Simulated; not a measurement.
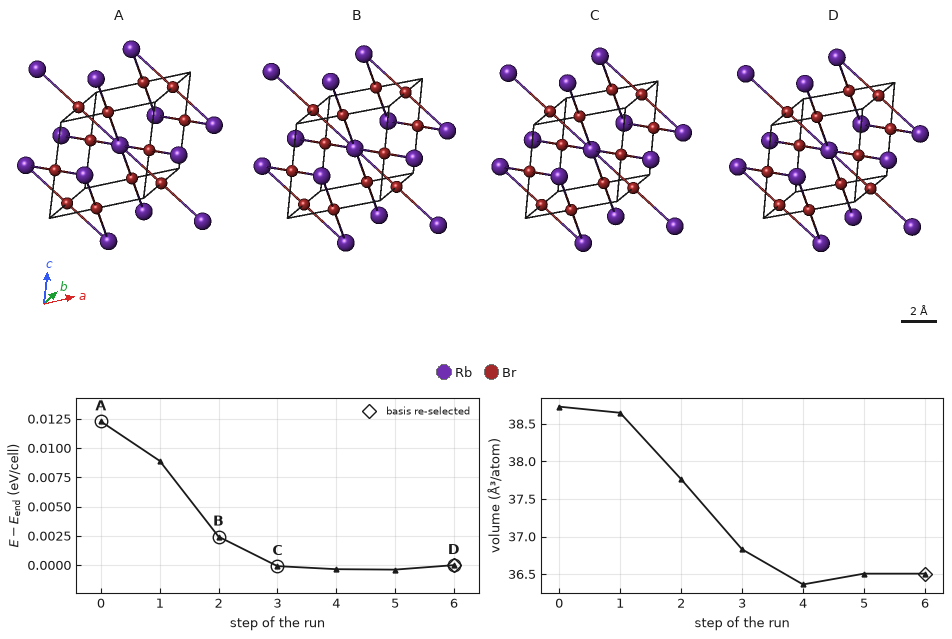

Frames of a relaxation of solid RbBr$_{3}$ (a generated structure, set up in R-3m), marked on the history of the run. A ball-and-stick model of the cell of the calculation, seen slightly off an axis.

All numbers below come from an electronic-structure code, DFT PBE, scalar-relativistic, plane waves, PAW. Settings: plane-wave cutoff 420 eV; k-point mesh 12 × 12 × 12; occupations gaussian; smearing width 0.1 eV; no spin polarisation; cell and atoms relaxed; force threshold 0.01 eV/Å; at most 80 steps.

**Describe the path.**

The energy falls by 12.3 meV per cell of the calculation in 5 accepted moves (6 points after the start). All forces vanish by symmetry, so only the cell relaxes. Pressure: 0.15 GPa at the start and 0.00 GPa at the end. At 1 point the geometry stayed and the basis and grid were re-selected for the new cell (energy shift of 0.4 meV per cell of the calculation at most each time). No atom moves by more than 0.005 Å relative to the cell. Cell: a = b = c 5.631 → 5.435 Å (−3.5 %), α 71.1° → 74.7°, β 71.1° → 74.7°, γ 71.1° → 74.7°. Volume −5.7 %. Among the contacts that change: Br–Rb 3.273 → 3.296 Å. The space group stays R-3m (No. 166). Cost: 4 min on 1 thread of Arm Neoverse V1 (shared host), peak memory 0.71 GiB. Energy changes below include the shifts from bases selected anew. From step 0 to 2: volume −2.5 %, energy −9.8 meV per cell of the calculation. From step 2 to 3: volume −2.5 %, energy −2.5 meV per cell of the calculation. From step 3 to 6: volume −0.9 %, energy +0.1 meV per cell of the calculation.
